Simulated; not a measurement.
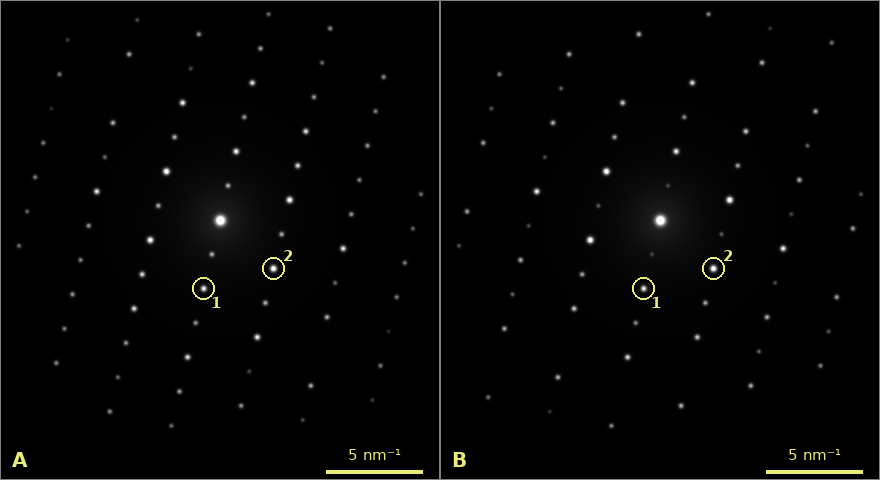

Kinematic electron diffraction patterns (300 kV, B = 0.5 Å², same scale) along [1-10] of the run's own cell, for the start and the end of one relaxation of GdSi2Ag2 with DFT, PAW plane waves, r2scan+U. k mesh 5×5×4. The start is a generated model structure, and the relaxation ends in the nearest stationary point of its symmetry, not necessarily the ground state. Spot 1 is 0 0 -2 and spot 2 is 1 1 0 in both.

Start structure:

```
Si Gd Ag
1.0
     0.04551    4.17692    0.04705
     4.28882    0.04551   -0.03674
     2.21427    2.05089   -5.42282
Si Gd Ag
2 1 2
Direct
  0.39775 0.37730 0.25846
  0.62834 0.67436 0.71392
  0.99121 0.00566 0.03277
  0.67830 0.23931 0.48797
  0.27950 0.74423 0.48842
```

### Which pattern belongs to the start structure, and which to the relaxed one?

A is the start: its cell gives d(1) = 2.713 Å, d(2) = 2.646 Å and an angle of 61.0°. The spot positions hardly differ, so the intensities decide: those computed from the start structure match A, and B is the relaxed structure.

### Name reflections whose intensity changes strongly on relaxation.

0 0 5, 1 1 5 fade out of sight; 2 2 -1 comes into sight; 0 0 1 goes from 13 to 0.54 % of the strongest spot; 1 1 1 goes from 13 to 1.6 % of the strongest spot; 2 2 3 goes from 9.1 to 0.98 % of the strongest spot.

### Summarise the relaxation behind the change.

The cell was held fixed; with the mean shift removed, the atoms moved by up to 0.39 Å relative to the cell; the space group went from P1 (No. 1) to P-1 (No. 2); the free energy fell by 560 meV an atom.

The run behind this (5 atoms in its input) took 7 min of wall time on 2 threads of Arm Neoverse V1, with a peak memory of 1.1 GiB. Launch command: `dft run input.yaml --threads 2 --pin off --max-ram 4096MiB --backend cpu --events-out ev --progress --plain --runs-dir out`. The host was shared with other jobs. The program was a development build.
